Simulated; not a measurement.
```cif
data_structure
_symmetry_space_group_name_H-M 'P 1'
_symmetry_Int_Tables_number 1
_cell_length_a 3.5200
_cell_length_b 3.5200
_cell_length_c 31.0400
_cell_angle_alpha 90.000
_cell_angle_beta 90.000
_cell_angle_gamma 120.000
_cell_volume 333.07
loop_
_atom_site_label
_atom_site_type_symbol
_atom_site_fract_x
_atom_site_fract_y
_atom_site_fract_z
_atom_site_occupancy
Te1 Te 0.66667 0.33333 0.29052 1
Mo1 Mo 0.33333 0.66667 0.34826 1
Te2 Te 0.66667 0.33333 0.40600 1
```

The calculation used DFT HSE06, spin-orbit coupling, plane waves, PAW.

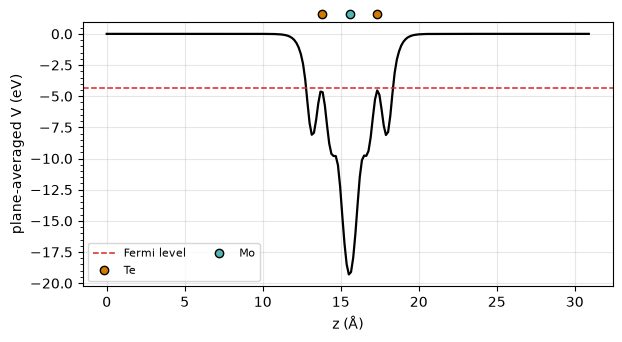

Te$_{2}$Mo. Plane average of the electrostatic potential energy of an electron across the slab. Circles mark the heights of the atoms.

Core electrons are frozen (PAW), and the valence fields are smoothed inside the atomic spheres.

How far above the Fermi level of the calculation is the vacuum level?

Answer. 4.3 eV. The slab has a gap, so where the Fermi level lies in it, or at its edge, is a convention, and this isn't a work function in the metallic sense.

How thick is the slab, and how wide the vacuum?

Answer. The outermost nuclei are 3.6 Å apart, in 3 atomic planes; the rest of the cell's height, 27.5 Å, is vacuum.

A run of the HSE06 single point with spin-orbit coupling behind this (3 atoms in its input) took 17 min of wall time on 8 threads of AMD EPYC 7R13 (Zen 3), with a peak memory of 13 GiB. The command was `dft run input.yaml --threads 8 --pin off --max-ram 24576MiB --backend cpu --events-out ev --progress --plain --runs-dir out`. The host was shared, and the program was a development build.
